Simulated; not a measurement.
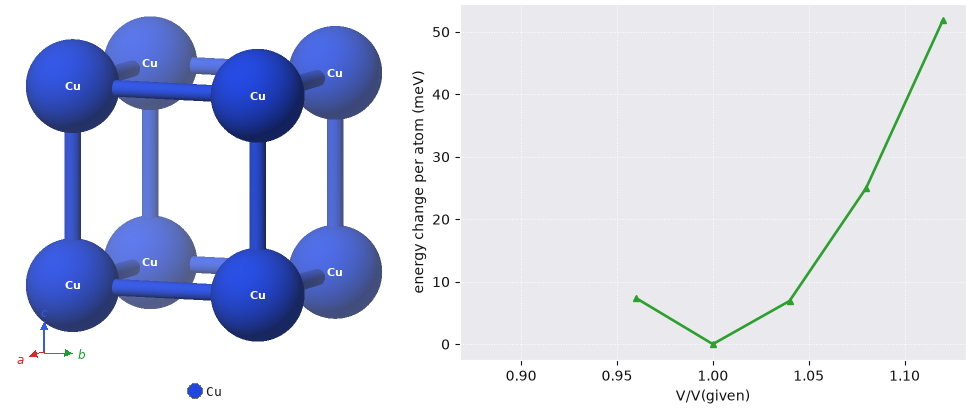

The plot gives the computed energy change per atom against V/V(given) for Cu, space group Pm-3m (No. 221). The conventional cell is drawn beside the plot.

Cell as given: a = 2.407 Å, b = 2.407 Å, c = 2.407 Å, α = 90.00°, β = 90.00°, γ = 90.00°; 1 atom.

Method: plane-wave DFT, scalar-relativistic PAW made under PBE with cores redone for the functional, no dispersion; the given relaxed cell is scaled uniformly, energy at zero smearing counts from the unscaled cell, pressure at the given Fermi-Dirac smearing is positive in compression. Level: PBE, no spin polarisation.

| setting | value |
| --- | --- |
| wave cutoff | 420 eV |
| smearing width | 0.1 eV |
| k mesh | 21×21×21 |

V(given) is 13.94 Å³/atom.

The points at V/V(given) 0.88 and 0.92 are left out of the plot. What values does the calculation give there?

```json
{"V/V(given)": "0.88", "energy change per atom (meV)": "81.60"}
{"V/V(given)": "0.92", "energy change per atom (meV)": "32.90"}
```

Timing: 7 timed runs behind this (PBE equation of state) needed 4.1 to 5.8 s of wall time each (median 5 s), on one thread (processor not recorded). The program was a development build.
